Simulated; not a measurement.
Consider Si2W.

```cif
data_structure
_symmetry_space_group_name_H-M 'P 1'
_symmetry_Int_Tables_number 1
_cell_length_a 9.1275
_cell_length_b 9.1135
_cell_length_c 7.9182
_cell_angle_alpha 89.992
_cell_angle_beta 90.150
_cell_angle_gamma 89.999
_cell_volume 658.66
loop_
_atom_site_label
_atom_site_type_symbol
_atom_site_fract_x
_atom_site_fract_y
_atom_site_fract_z
_atom_site_occupancy
Si1 Si 0.98960 0.74410 0.16637 1
Si2 Si 0.48960 0.24410 0.16637 1
Si3 Si 0.76002 0.50002 0.16952 1
Si4 Si 0.26002 0.00002 0.16952 1
Si5 Si 0.98893 0.50005 0.66063 1
Si6 Si 0.48893 0.00005 0.66063 1
Si7 Si 0.25265 0.49997 0.14062 1
Si8 Si 0.75265 0.99997 0.14062 1
Si9 Si 0.24261 0.75920 0.66822 1
Si10 Si 0.74261 0.25920 0.66822 1
Si11 Si 0.48950 0.75583 0.16637 1
Si12 Si 0.98950 0.25583 0.16637 1
Si13 Si 0.74257 0.74082 0.66818 1
Si14 Si 0.24257 0.24082 0.66818 1
Si15 Si 0.51849 0.50002 0.67761 1
Si16 Si 0.01849 0.00002 0.67761 1
Si17 Si 0.99318 0.74977 0.83256 1
Si18 Si 0.49318 0.24977 0.83256 1
Si19 Si 0.75222 0.50003 0.83549 1
Si20 Si 0.25222 0.00003 0.83549 1
W1 W 0.06789 0.50000 0.35809 1
W2 W 0.56789 0.00000 0.35809 1
Si21 Si 0.24650 0.50001 0.83299 1
Si22 Si 0.74650 0.00001 0.83299 1
Si23 Si 0.23672 0.74356 0.33221 1
Si24 Si 0.73672 0.24356 0.33221 1
Si25 Si 0.49320 0.75023 0.83259 1
Si26 Si 0.99320 0.25023 0.83259 1
Si27 Si 0.73677 0.75644 0.33217 1
Si28 Si 0.23677 0.25644 0.33217 1
Si29 Si 0.51159 0.50002 0.32372 1
Si30 Si 0.01159 0.00002 0.32372 1
W3 W 0.74311 0.74596 0.99453 1
W4 W 0.24311 0.24596 0.99453 1
W5 W 0.49783 0.49999 0.00123 1
W6 W 0.99783 0.99999 0.00123 1
W7 W 0.74313 0.50002 0.49699 1
W8 W 0.24313 0.00002 0.49699 1
W9 W 0.99860 0.49997 0.98913 1
W10 W 0.49860 0.99997 0.98913 1
W11 W 0.98345 0.76463 0.50191 1
W12 W 0.48345 0.26463 0.50191 1
W13 W 0.24310 0.75405 0.99459 1
W14 W 0.74310 0.25405 0.99459 1
W15 W 0.48346 0.73543 0.50186 1
W16 W 0.98346 0.23543 0.50186 1
Si31 Si 0.29607 0.50002 0.52123 1
Si32 Si 0.79607 0.00002 0.52123 1
```

Space group Cm (the run itself found P1); a generated structure, not necessarily the stable one.

The calculation used an electronic-structure code, DFT r2SCAN, scalar-relativistic, plane waves, PAW.

> What can the converged valence pseudo-density and electron localisation function tell about the bonding?

Si–Si (2.38 Å): ρ at the midpoint is about 0.45 e/Å³; the ELF peaks at about 0.70 between the atoms.
Si–W (2.41 Å): ρ at the midpoint is about 0.59 e/Å³; the ELF peaks at about 0.80 in the valence shell of Si, 0.9 Å from its nucleus, and is about 0.50 at the midpoint.
Si–Si (2.44 Å): ρ is about 0.4 e/Å³ halfway; the ELF peaks at about 0.55 in the valence shell of Si, 1.1 Å from its nucleus, and is about 0.55 at the midpoint.
Si–W (2.50 Å): ρ at the midpoint is about 0.51 e/Å³; the ELF peaks at about 0.75 in the valence shell of Si, 0.9 Å from its nucleus, and is about 0.45 at the midpoint.

> Metal or insulator at this level of theory?

It is gapless in this calculation (a metal or semimetal).

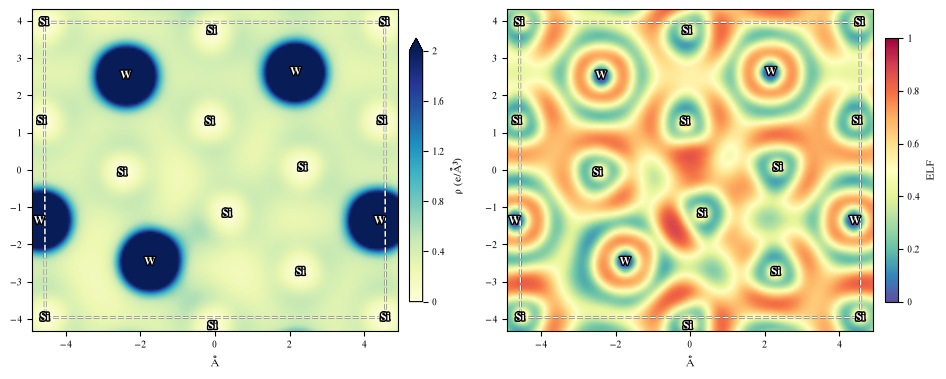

Computed valence pseudo-density and electron localisation function on the (010) plane of the conventional cell, in this order. 

The r2SCAN single point behind this (24 atoms in its input) took 64 s (wall time) on 4 threads of Intel Xeon 6975P-C (Granite Rapids), with a peak memory of 2.6 GiB. Launch command: `dft run input.yaml --threads 4 --pin off --max-ram 9216MiB --backend cpu --events-out ev --progress --plain --runs-dir out`. The host was shared, so the time is rough. The program was a development build.
